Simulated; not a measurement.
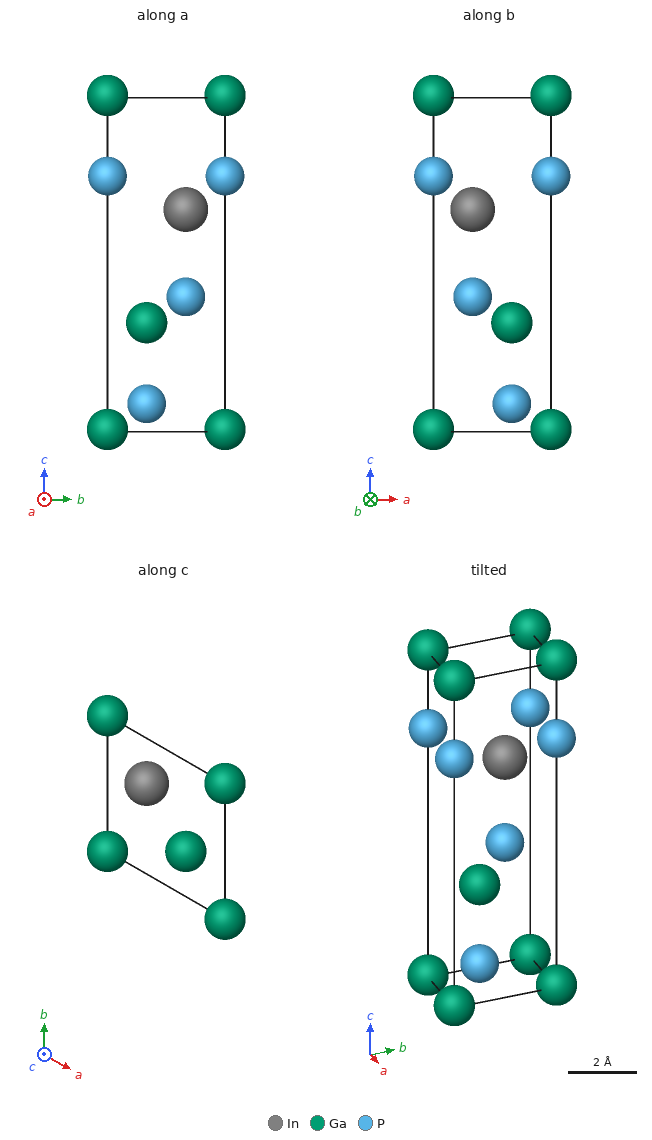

Shown here is a spheres-only view of the crystal, taken along the a axis, along the b axis, along the c axis and slightly off an axis. Lines trace the edges of the conventional unit cell.

Lattice parameters: a = 3.998 Å, b = 3.998 Å, c = 9.840 Å, α = 90.00°, β = 90.00°, γ = 120.00°. Put a along x and b in the xy plane.

Express the structure as a POSCAR file, with free fractional coordinates to two decimals.

Answer.
```
In Ga P
1.0
     3.998    0.000    0.000
    -1.999    3.462    0.000
     0.000    0.000    9.840
In Ga P
1 2 3
Direct
  0.3333 0.6667 0.67
  0.00 0.00 0.01
  0.6667 0.3333 0.33
  0.00 0.00 0.77
  0.3333 0.6667 0.40
  0.6667 0.3333 0.08
```

The structure comes from a structure type filled with these elements by a generator (whether the compound takes this form wasn't checked). Earlier steps of the study, as a rule a relaxation of our own, may have changed the cell and positions, so they can lie some per cent off the listed ones. It was run through an electronic-structure code as a DFT input.

Run time: the PBE single point behind this (6 atoms in its input) took 34 s (wall time) on 4 threads of Intel Xeon 6975P-C (Granite Rapids), with a peak memory of 0.99 GiB. The host was shared with other jobs. The program was a development build.
